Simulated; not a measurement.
**Geometry relaxation of TaNO (part 1 of 3)**

TaNO (P2₁/c, 12 atoms in the cell), computed with DFT, PBE, plane-wave PAW, default files, scalar-relativistic, frozen cores, no spin polarisation.

Its volume is 1.06 times that of the source entry. It belongs to a series of runs on one base structure; here: volume scaled by 1.06, ions relaxed.

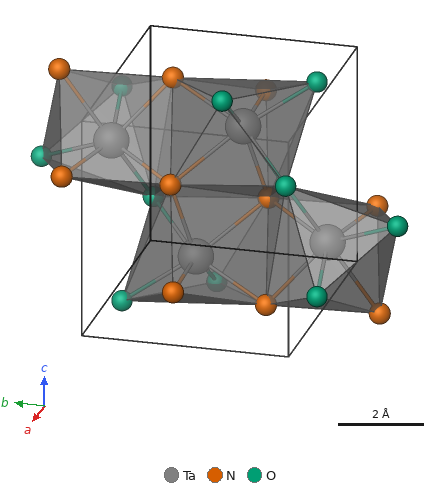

**Figure 1.** The structure as given in the input (polyhedral view of the cell of the calculation, seen at an oblique angle; polyhedra are completed across the faces of the cell).

### Results in brief

```json
{"quantity": "outcome", "value": "converged"}
{"quantity": "space group (tolerance 0.01 Å)", "value": "P2₁/c (14)"}
{"quantity": "electrons treated", "value": "96"}
{"quantity": "free energy", "value": "−43547.5804 eV"}
{"quantity": "Fermi energy", "value": "13.300 eV"}
{"quantity": "gap on the k-point mesh", "value": "1.97 eV"}
{"quantity": "pressure", "value": "−11.36 GPa"}
{"quantity": "final volume", "value": "136.87 Å³"}
{"quantity": "field gradient V_zz (10²¹ V/m²)", "value": "Ta 11.75, Ta 11.75, Ta 11.75, Ta 11.75, N 1.39, N 1.39, N 1.39, N 1.39 (the first 8 of 12 sites)"}
{"quantity": "largest force (length of the vector) at the end, held atoms and coordinates included", "value": "0.006 eV/Å"}
{"quantity": "final cell", "value": "a = 5.088 Å, b = 5.149 Å, c = 5.302 Å, α = 90.00°, β = 99.80°, γ = 90.00°"}
{"quantity": "hardware", "value": "4 threads of Intel Xeon (Granite Rapids), 64 GiB of memory available, shared host"}
{"quantity": "wall time", "value": "33 s (CPU time 2.1 min)"}
{"quantity": "peak memory", "value": "0.95 GiB"}
```

### Remarks

Warnings of the run: the field gradients leave out spin–orbit coupling; the SCF threshold is looser than advised for the printed stress. Spin–orbit coupling is left out, which matters for Ta. The cell is under a tension of 11.4 GPa at this level, so it is not at its volume of zero pressure.

### The input
```yaml
crystal:
  lattice:
    - [5.0878679839, 0.0, 0.0]
    - [0.0, 5.1490447532, 0.0]
    - [-0.902449113, 0.0, 5.2246184556]
  atoms:
    - { symbol: Ta, position: [0.293758756, 0.0456425016, 0.2158613299] }
    - { symbol: Ta, position: [0.706241244, 0.5456425016, 0.2841386701] }
    - { symbol: Ta, position: [0.706241244, 0.9543574984, 0.7841386701] }
    - { symbol: Ta, position: [0.293758756, 0.4543574984, 0.7158613299] }
    - { symbol: "N", position: [0.4428338378, 0.755899355, 0.4797965657] }
    - { symbol: "N", position: [0.5571661622, 0.255899355, 0.0202034343] }
    - { symbol: "N", position: [0.5571661622, 0.244100645, 0.5202034343] }
    - { symbol: "N", position: [0.4428338378, 0.744100645, 0.9797965657] }
    - { symbol: O, position: [0.0620946159, 0.3258170248, 0.3467165516] }
    - { symbol: O, position: [0.9379053841, 0.8258170248, 0.1532834484] }
    - { symbol: O, position: [0.9379053841, 0.6741829752, 0.6532834484] }
    - { symbol: O, position: [0.0620946159, 0.1741829752, 0.8467165516] }
kpoints:
  mp_grid: { grid: [6, 6, 6] }
scf:
  occupations: { method: fermi_dirac, width: 0.02 }
hamiltonian:
  xc: pbe
  pseudopotentials: { kind: paw, frozen_core: stored }
output:
  forces: true
  stress: true
  populations: true
  efg: { quadrupole_moments_barn: { Ta: 3.17, "N": 0.02044, O: -0.02558 } }
  write_density: true
  write_potential: true
  elf: true
  volumetric_format: npy
relax:
  f_tol: 0.02
  max_steps: 60
```

Run as:
```bash
dft run input.yaml --threads 4 --pin off --max-ram 8192MiB --backend cpu --events-out ev --progress --plain --runs-dir out
```

### What the program printed
```
Warning: output.stress: scf.convergence.dr2_threshold = 1e-7 eV (the SCF's general default) is looser than the 1.2e-9 eV advised for a printed stress (1e-10 eV for each atom of the cell: 12). What an SCF threshold leaves in a stress goes as its square root, and in the free energy as the threshold itself, and one threshold admits the most on a small cell: of the crystals measured, under no hybrid functional and no lock of the moments, on runs that ended without the residual-converged pass, on stresses that held no estimate of that error, the worst erred by over 100 MPa in a component at 1e-7 eV an atom and by under 5 at 1e-10. Every solve of this run answers to scf.convergence.dr2_threshold, and the tensor of one is reported: a single SCF on the reported geometry and on this run's grids (its basis.xc_grid and basis.ecutrho_ratio typed), with scf.convergence.dr2_threshold at 1.2e-9 eV or tighter, prints it and tightens no other solve. Else set scf.convergence.dr2_threshold to 1.2e-9 eV or tighter. The threshold is an SCF's pass mark: one that does not reach it within its budget of iterations ends unconverged, or closes short of it on a stop that the run arms, and scf.convergence.dr2_threshold's page says what that costs each kind of run
Ta: output.efg is read without spin–orbit coupling, which moves field gradients at and beside such atoms by some per cent and up to a factor of two; PAW files take it under magnetization.noncollinear and magnetization.spin_orbit
Engine: dft, x86_64-unknown-linux-gnu
Pseudopotentials: kind: paw
Pseudopotential: Ta, paw, valence charge 13, recommended cutoff 420 eV (normal), Ta.paw
Pseudopotential: N, paw, valence charge 5, recommended cutoff 420 eV (normal), N.paw
Pseudopotential: O, paw, valence charge 6, recommended cutoff 420 eV (normal), O.paw
Functional definition: PBE
  parameter kappa = 0.804
  parameter beta = 0.06672455060314922
  exchange = pbe_x(kappa = kappa, mu = beta*pi^2/3)
  correlation = pbe_c(beta = beta)
Crystal: 12 atoms, lattice volume = 136.873 Å³
Basis set: ecut = 420 eV, 2677 PW (Γ), exchange–correlation on 72×72×72 points (8 copies of the dense FFT grid, shifted against one another)
Bands: 60, of which v1, the nominal top of the filled ones, is band 48 counted from 1 (47 counted from 0)
Symmetry: 4 space group operations
Space group: P21/c (ITA 14), of the structure as read, at distance tolerance 5.2e-5 Å
k-points: 80 of 216
Non-local potential: Ta, projectors of the file, l = 0: 3, l = 1: 2, l = 2: 2, l = 3: 1
Non-local potential: N, projectors of the file, l = 0: 2, l = 1: 2, l = 2: 1
Non-local potential: O, projectors of the file, l = 0: 2, l = 1: 2, l = 2: 1
PAW form: soft (Blöchl's): semilocal exchange-correlation on the pseudo side does not see the compensation charge
PAW one-centre angular grid: Ta, 590 points (default); XC on 64 Gauss nodes
PAW one-centre angular grid: N, 110 points (default); XC on 64 Gauss nodes
PAW one-centre angular grid: O, 110 points (default); XC on 64 Gauss nodes
Initial density: superposition of atomic densities (neutral atoms: chi_scale 0, normalization atom), corrected by the library's trained network
Initial wavefunctions: pseudopotential atomic-orbital guess
Functional: x = pbe(κ = 0.804, μ = 0.2195149727645171), c = pbe(β = 0.06672455060314922)
SCF iter   1: F=—  HF=-43547.531275 eV  |F-HF|=—  |Δ(HF+E_count)|=         —  Δρ=4.45e-3  dr2=1.20e-2  ethr=1.77e-3  ⟨swp⟩=5.9  Hψ=18143  notcnv=0  defer=28
preconditioner: auto → Resta (q_TF=auto, 2.572 Å⁻¹)  ε∞=7.2  [insulator: Δε(μ)=1.853 eV  Ē_g=10.160 eV  σ=0.020 eV  W_gap=1.00  n_scr=34 (ndim 8)  ℏωp=25.4 eV  f_vac=0.016  D(μ)=0.00/eV (n_scr^D=0)  ε∞_Penn≈7.2]
SCF iter   2: F=—  HF=-43547.536534 eV  |F-HF|=—  |Δ(HF+E_count)|=   5.26e-3  Δρ=2.40e-3  dr2=2.35e-3  ethr=1.25e-5  ⟨swp⟩=2.0  Hψ=7985  notcnv=0  defer=460
SCF iter   3: F=—  HF=-43547.539331 eV  |F-HF|=—  |Δ(HF+E_count)|=   2.80e-3  Δρ=1.16e-3  dr2=6.64e-4  ethr=2.45e-6  ⟨swp⟩=2.0  Hψ=6814  notcnv=0  defer=460
SCF iter   4: F=—  HF=-43547.540350 eV  |F-HF|=—  |Δ(HF+E_count)|=   1.02e-3  Δρ=1.35e-4  dr2=1.96e-5  ethr=6.92e-7  ⟨swp⟩=2.0  Hψ=6692  notcnv=0  defer=460
iter 5 did not close the SCF: its close was put off for the readings that it lacked (scf_convergence_deferred on its scf_iter line)
SCF iter   5: F=-43547.540362 eV  HF=-43547.540364 eV  |F-HF|=2.52e-6  |Δ(HF+E_count)|=   1.40e-5  Δρ=5.60e-5  dr2=4.50e-6  ethr=2.04e-8  ⟨swp⟩=2.0  Hψ=6900  notcnv=0  defer=460
SCF iter   6: F=-43547.540364 eV  HF=-43547.540364 eV  |F-HF|=6.24e-7  |Δ(HF+E_count)|=   7.35e-9  Δρ=2.95e-5  dr2=1.23e-6  ethr=4.68e-9  ⟨swp⟩=8.0  Hψ=33986  notcnv=0
SCF 1 converged in 6 iterations: F = -43547.540364 eV  dr2 = 1.23e-6
  greatest PAW one-centre occupation: 0.999 electrons in one spin orbital (limit 2), on the Ta atom at site 3 (counted from 0), in its partial waves of l = 0
relax step   1: F+E_penalty+E_count = -43547.54036385 eV  Δ(F+E_penalty+E_count) = +0.000e0 eV  max|allowed force component| = 3.235e-1 eV/Å  Δτ_max = 0.0000 Å  (6 SCF iters, dr2 threshold 1.00e-5 eV, accepted)
Initial density: handed on by an earlier stage of this run
Initial wavefunctions: those handed on with the density
iter 1 solved again at ethr=1.38e-5 eV; its pass at ethr=3.10e-3 eV (dr2=1.32e-2 eV) is discarded
SCF iter   1: F=—  HF=-43547.554382 eV  |F-HF|=—  |Δ(HF+E_count)|=         —  Δρ=3.97e-3  dr2=1.43e-2  ethr=1.38e-5  ⟨swp⟩=2.0  Hψ=15007  notcnv=0  defer=452
preconditioner: auto → Resta (q_TF=auto, 2.572 Å⁻¹)  ε∞=7.2  [insulator: Δε(μ)=1.936 eV  Ē_g=10.207 eV  σ=0.020 eV  W_gap=1.00  n_scr=34 (ndim 8)  ℏωp=25.4 eV  f_vac=0.017  D(μ)=0.00/eV (n_scr^D=0)  ε∞_Penn≈7.2]
SCF iter   2: F=—  HF=-43547.551773 eV  |F-HF|=—  |Δ(HF+E_count)|=   2.61e-3  Δρ=2.13e-3  dr2=4.50e-3  ethr=1.38e-5  ⟨swp⟩=2.4  Hψ=6833  notcnv=0  defer=452
SCF iter   3: F=—  HF=-43547.551216 eV  |F-HF|=—  |Δ(HF+E_count)|=   5.57e-4  Δρ=1.06e-3  dr2=1.37e-3  ethr=4.69e-6  ⟨swp⟩=2.0  Hψ=6468  notcnv=0  defer=452
SCF iter   4: F=—  HF=-43547.550934 eV  |F-HF|=—  |Δ(HF+E_count)|=   2.82e-4  Δρ=1.99e-4  dr2=4.06e-5  ethr=1.43e-6  ⟨swp⟩=2.0  Hψ=6907  notcnv=0  defer=452
SCF iter   5: F=—  HF=-43547.550942 eV  |F-HF|=—  |Δ(HF+E_count)|=   7.89e-6  Δρ=8.25e-5  dr2=9.76e-6  ethr=6.81e-9  ⟨swp⟩=11.0  Hψ=38253  notcnv=0
SCF iter   6: F=-43547.550941 eV  HF=-43547.550941 eV  |F-HF|=3.79e-7  |Δ(HF+E_count)|=   9.80e-7  Δρ=2.57e-5  dr2=9.12e-7  ethr=6.81e-9  ⟨swp⟩=10.0  Hψ=34253  notcnv=0
SCF 2 converged in 6 iterations: F = -43547.550941 eV  dr2 = 9.12e-7
relax step   2: F+E_penalty+E_count = -43547.55094115 eV  Δ(F+E_penalty+E_count) = -1.058e-2 eV  max|allowed force component| = 2.128e-1 eV/Å  Δτ_max = 0.0331 Å  (6 SCF iters, dr2 threshold 6.54e-6 eV, accepted)
SCF iter   1: F=—  HF=-43547.575257 eV  |F-HF|=—  |Δ(HF+E_count)|=         —  Δρ=3.52e-3  dr2=1.08e-2  ethr=6.91e-5  ⟨swp⟩=3.3  Hψ=9842  notcnv=0  defer=461
preconditioner: auto → Resta (q_TF=auto, 2.572 Å⁻¹)  ε∞=7.2  [insulator: Δε(μ)=1.948 eV  Ē_g=10.218 eV  σ=0.020 eV  W_gap=1.00  n_scr=34 (ndim 8)  ℏωp=25.4 eV  f_vac=0.018  D(μ)=0.00/eV (n_scr^D=0)  ε∞_Penn≈7.2]
SCF iter   2: F=—  HF=-43547.572965 eV  |F-HF|=—  |Δ(HF+E_count)|=   2.29e-3  Δρ=1.87e-3  dr2=3.07e-3  ethr=1.12e-5  ⟨swp⟩=1.1  Hψ=5530  notcnv=0  defer=457
SCF iter   3: F=—  HF=-43547.572294 eV  |F-HF|=—  |Δ(HF+E_count)|=   6.71e-4  Δρ=6.93e-4  dr2=5.22e-4  ethr=3.19e-6  ⟨swp⟩=2.0  Hψ=6582  notcnv=0  defer=457
SCF iter   4: F=—  HF=-43547.572310 eV  |F-HF|=—  |Δ(HF+E_count)|=   1.56e-5  Δρ=1.61e-4  dr2=2.03e-5  ethr=5.43e-7  ⟨swp⟩=2.0  Hψ=6864  notcnv=0  defer=457
SCF iter   5: F=-43547.572314 eV  HF=-43547.572314 eV  |F-HF|=1.65e-8  |Δ(HF+E_count)|=   3.83e-6  Δρ=2.82e-5  dr2=9.33e-7  ethr=2.95e-9  ⟨swp⟩=10.0  Hψ=35923  notcnv=0
SCF 3 converged in 5 iterations: F = -43547.572314 eV  dr2 = 9.33e-7
relax step   3: F+E_penalty+E_count = -43547.57231369 eV  Δ(F+E_penalty+E_count) = -2.137e-2 eV  max|allowed force component| = 1.069e-1 eV/Å  Δτ_max = 0.0186 Å  (5 SCF iters, dr2 threshold 2.83e-6 eV, accepted)
SCF iter   1: F=—  HF=-43547.577020 eV  |F-HF|=—  |Δ(HF+E_count)|=         —  Δρ=1.77e-3  dr2=3.51e-3  ethr=3.10e-5  ⟨swp⟩=3.9  Hψ=9992  notcnv=0  defer=455
preconditioner: auto → Resta (q_TF=auto, 2.572 Å⁻¹)  ε∞=7.2  [insulator: Δε(μ)=1.952 eV  Ē_g=10.233 eV  σ=0.020 eV  W_gap=1.00  n_scr=34 (ndim 8)  ℏωp=25.4 eV  f_vac=0.018  D(μ)=0.00/eV (n_scr^D=0)  ε∞_Penn≈7.2]
SCF iter   2: F=—  HF=-43547.576224 eV  |F-HF|=—  |Δ(HF+E_count)|=   7.95e-4  Δρ=9.76e-4  dr2=1.09e-3  ethr=3.66e-6  ⟨swp⟩=1.0  Hψ=5520  notcnv=0  defer=455
SCF iter   3: F=—  HF=-43547.576049 eV  |F-HF|=—  |Δ(HF+E_count)|=   1.75e-4  Δρ=3.55e-4  dr2=1.59e-4  ethr=1.14e-6  ⟨swp⟩=2.0  Hψ=6585  notcnv=0  defer=455
SCF iter   4: F=—  HF=-43547.576022 eV  |F-HF|=—  |Δ(HF+E_count)|=   2.72e-5  Δρ=9.21e-5  dr2=6.75e-6  ethr=1.65e-7  ⟨swp⟩=2.0  Hψ=6585  notcnv=0  defer=455
SCF iter   5: F=-43547.576023 eV  HF=-43547.576024 eV  |F-HF|=5.06e-7  |Δ(HF+E_count)|=   1.95e-6  Δρ=2.78e-5  dr2=1.07e-6  ethr=3.01e-9  ⟨swp⟩=10.0  Hψ=33958  notcnv=0
SCF 4 converged in 5 iterations: F = -43547.576023 eV  dr2 = 1.07e-6
relax step   4: F+E_penalty+E_count = -43547.57602334 eV  Δ(F+E_penalty+E_count) = -3.710e-3 eV  max|allowed force component| = 7.819e-2 eV/Å  Δτ_max = 0.0122 Å  (5 SCF iters, dr2 threshold 2.89e-6 eV, accepted)
SCF iter   1: F=—  HF=-43547.579621 eV  |F-HF|=—  |Δ(HF+E_count)|=         —  Δρ=1.73e-3  dr2=2.43e-3  ethr=8.34e-5  ⟨swp⟩=3.5  Hψ=9302  notcnv=0  defer=455
preconditioner: auto → Resta (q_TF=auto, 2.572 Å⁻¹)  ε∞=7.1  [insulator: Δε(μ)=1.965 eV  Ē_g=10.245 eV  σ=0.020 eV  W_gap=1.00  n_scr=34 (ndim 8)  ℏωp=25.4 eV  f_vac=0.018  D(μ)=0.00/eV (n_scr^D=0)  ε∞_Penn≈7.1]
SCF iter   2: F=—  HF=-43547.579372 eV  |F-HF|=—  |Δ(HF+E_count)|=   2.49e-4  Δρ=9.49e-4  dr2=7.99e-4  ethr=2.53e-6  ⟨swp⟩=1.4  Hψ=6423  notcnv=0  defer=455
SCF iter   3: F=—  HF=-43547.579430 eV  |F-HF|=—  |Δ(HF+E_count)|=   5.77e-5  Δρ=2.95e-4  dr2=1.11e-4  ethr=8.32e-7  ⟨swp⟩=2.0  Hψ=6585  notcnv=0  defer=455
SCF iter   4: F=—  HF=-43547.579416 eV  |F-HF|=—  |Δ(HF+E_count)|=   1.43e-5  Δρ=7.61e-5  dr2=6.21e-6  ethr=1.16e-7  ⟨swp⟩=2.0  Hψ=6585  notcnv=0  defer=455
SCF iter   5: F=-43547.579418 eV  HF=-43547.579418 eV  |F-HF|=1.69e-7  |Δ(HF+E_count)|=   2.17e-6  Δρ=1.90e-5  dr2=4.69e-7  ethr=1.61e-9  ⟨swp⟩=10.0  Hψ=33892  notcnv=0
SCF 5 converged in 5 iterations: F = -43547.579418 eV  dr2 = 4.69e-7
relax step   5: F+E_penalty+E_count = -43547.57941829 eV  Δ(F+E_penalty+E_count) = -3.395e-3 eV  max|allowed force component| = 4.069e-2 eV/Å  Δτ_max = 0.0198 Å  (5 SCF iters, dr2 threshold 1.54e-6 eV, accepted)
```
